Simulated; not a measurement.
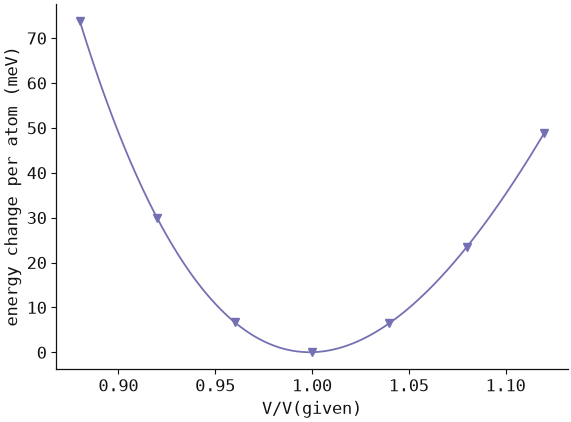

The picture above shows the energy change per atom against V/V(given).

Method: plane-wave DFT, scalar-relativistic PAW made under PBE with cores redone for the functional, no dispersion; the given relaxed cell is scaled uniformly, energy at zero smearing counts from the unscaled cell, pressure at the given Fermi-Dirac smearing is positive in compression. Level: LDA, no spin polarisation.

For which of these solids was it computed?
A. Al, P6_3/mmc (No. 194), 15.9 Å³/atom
B. Fe, P6_3/mmc (No. 194), 9.6 Å³/atom
C. Cs, Fm-3m (No. 225), 96.2 Å³/atom

Answer. A, Al: energy change per atom from 0.00 meV to 73.87 meV, V0 15.85 Å³/atom, B0 83.2 GPa. The others give: Fe, energy change per atom from 0 meV to 184 meV, V0 9.584 Å³/atom, B0 346 GPa; Cs, energy change per atom from 0.00 meV to 12.81 meV, V0 96.21 Å³/atom, B0 2.48 GPa.

For Fe, limits of the calculation: held non-magnetic: a magnetic state may lie lower.

Timing: 21 timed runs behind this took 1.1 to 3.8 s of wall time each (median 2.1 s), on 2 threads (processor not recorded). The program was a development build.
